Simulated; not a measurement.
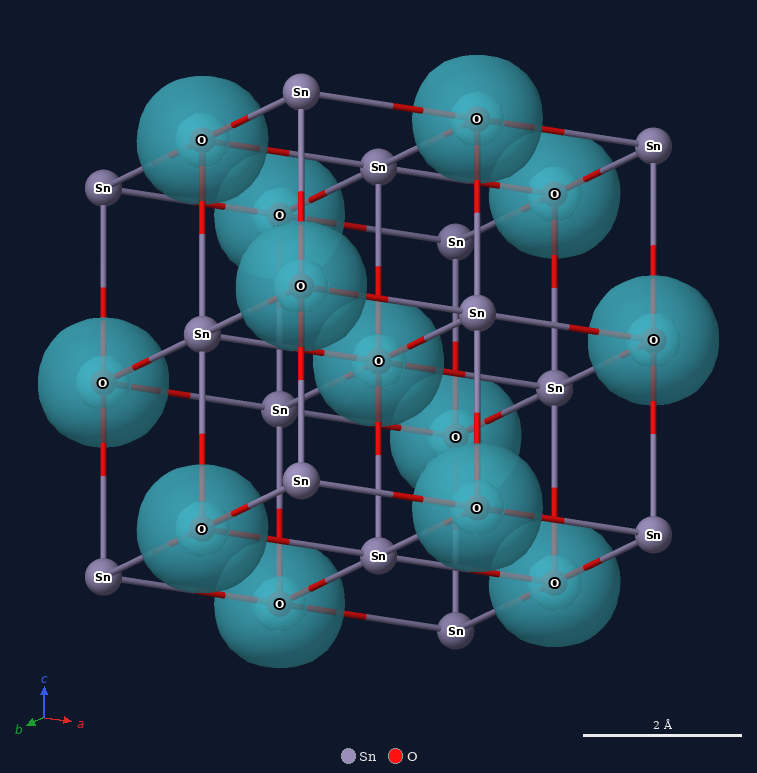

Figure. SnO. Isosurface of the electron localisation function at 0.7 (cyan), seen at an oblique angle. Core shells and regions of very low density are left out. Sticks mark near contacts.

Space group Fm-3m; started from the rocksalt prototype, which need not be the ambient phase; changed on purpose from its base cell (hydrostatic strain +1.1%).

The calculation used DFT, PBE, plane waves, PAW.

Core electrons are frozen (PAW), and the valence fields are smoothed inside the atomic spheres.

Input

```
crystal:
  lattice:
    - [0.0, 2.5661484485, 2.5661484485]
    - [2.5661484485, 0.0, 2.5661484485]
    - [2.5661484485, 2.5661484485, 0.0]
  atoms:
    - { symbol: Sn, position: [0.0, 0.0, 0.0] }
    - { symbol: O, position: [0.5, 0.5, 0.5] }
kpoints:
  mp_grid: { grid: [8, 8, 8] }
  band_path:
    path:
      - [0.0, 0.0, 0.0]
      - [0.5, 0.0, 0.5]
      - [0.625, 0.25, 0.625]
      - [0.375, 0.375, 0.75]
      - [0.5, 0.5, 0.5]
      - [0.5, 0.25, 0.75]
      - [0.5, 0.425, 0.575]
      - [-0.135335, -0.006429, 0.429525]
      - [-0.085205, 0.064372, 0.487712]
    npoints: 1
hamiltonian:
  xc: pbe
scf:
  occupations: { method: fermi_dirac, width: 0.02 }
  n_extra_bands: 4
output:
  forces: true
  stress: true
  eigenvalues: true
  write_density: true
  write_potential: true
  elf: true
  volumetric_format: npy
```

Command:

```sh
dft run input.yaml --threads 4 --pin off --max-ram 3686MiB --backend cpu --events-out ev --progress --plain --runs-dir out
```

Below, planes, directions and counts refer to the conventional cell (a = 5.13 Å, b = 5.13 Å, c = 5.13 Å, α = 90.00°, β = 90.00°, γ = 90.00°).

Question: What do the ELF domains correspond to?

Answer: At this value the surface marks out four regions wrapped around O (the valence shell of each), counted in one cell of 8 atoms. Any copies at cell faces, edges or corners count once. Profiles from the grid: Sn–O (2.57 Å): the ELF is about 0.20 at the midpoint (no localised pair shows between them).

Cost: the PBE single point behind this (2 atoms in its input) took 0.47 s of wall time on 4 threads (processor not recorded). The program was a development build.
